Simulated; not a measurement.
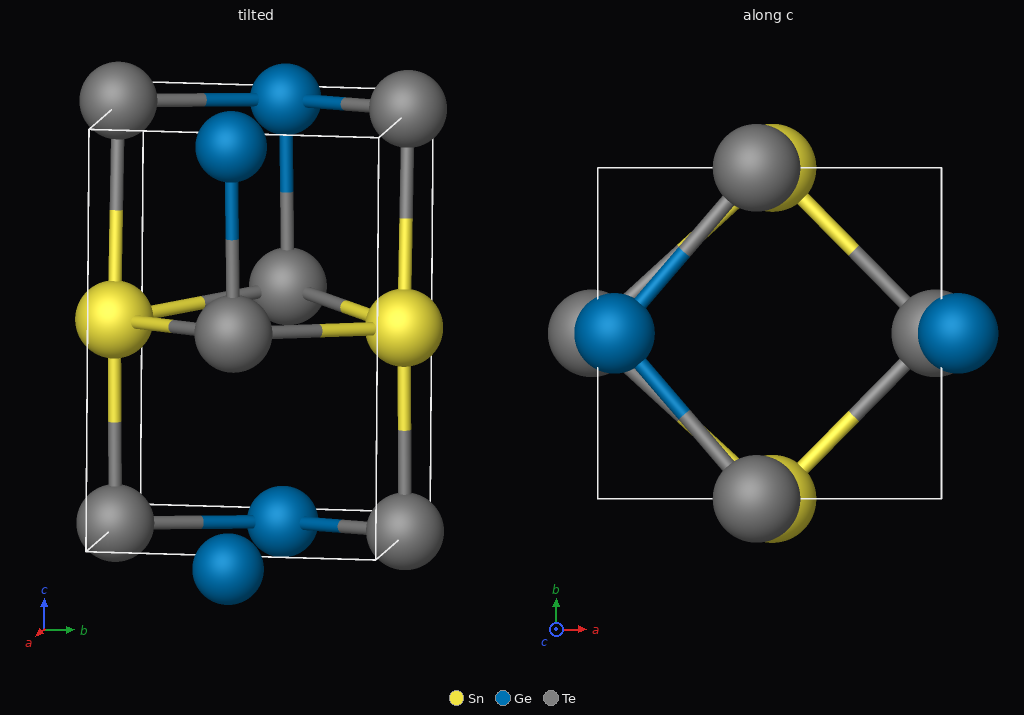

Crystal structure, ball-and-stick style, seen slightly off an axis and along the c axis. The conventional unit cell is drawn as a box. Cell: a = 4.54 Å, b = 4.37 Å, c = 6.32 Å, α = 90.00°, β = 92.31°, γ = 90.00°.

Origin of the cell: a structure type filled with these elements by a generator (whether the compound takes this form wasn't checked). Earlier steps of the study may have refined or changed the cell and positions. An electronic-structure calculation with the program was run on it.

Question: Summary of the structure:

Answer: The solid is SnGeTe₂. The structure has Pm (No. 6) symmetry and a primitive monoclinic lattice. Content of the cell: 1 Sn, 1 Ge, 2 Te (Z = 1). The neighbours of Sn are six Te in a distorted octahedral arrangement at about 3.1 to 3.3 Å. Each Ge atom is coordinated by three Te in a trigonal pyramidal arrangement at about 2.8 Å. Te takes two kinds of site: 1b with four Sn and one Ge in a distorted square pyramidal arrangement (about 3.1 to 3.2 Å to Sn, 2.8 Å to Ge); 1a with two Sn and two Ge (about 3.1 to 3.3 Å to Sn, 2.9 Å to Ge). The bonds build a three-dimensional framework.

Electronic-structure method: unnamed code, DFT PBE, scalar-relativistic, plane waves, PAW. Parameters: wavefunction cutoff 420 eV, k-points about 0.18 Å⁻¹ apart, Gaussian smearing of 0.01 eV, no spin polarisation.

Question: Classify it as metallic or gapped, with the value.

Answer: A semiconductor at this level, with a gap of 0.16 eV, direct.

Question: What does a Bader analysis give?

Answer: Sn +0.64 e; Ge +0.40 e; Te -0.55 to -0.49 e.

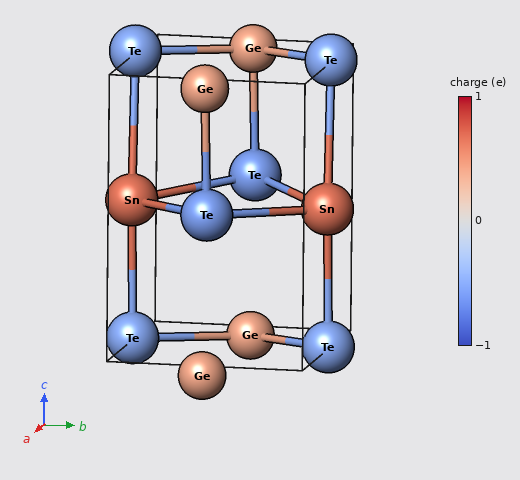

The atoms coloured by those charges. The run's cell of 4 atoms is drawn, so axes and origin can differ from the first picture.

Question: Can this geometry be taken as optimised?

Answer: Yes. The largest force is 0.01 eV/Å. The pressure is 0.0 GPa, close to zero.

The PBE single point behind this (4 atoms in its input) needed 3.3 min on one thread of Arm Neoverse V2, with a peak memory of 0.98 GiB. Launch command: `dft run input.yaml --threads 1 --pin off --max-ram 3072MiB --backend cpu --events-out ev --progress --plain --runs-dir out`. The host was shared, and the program was a development build.
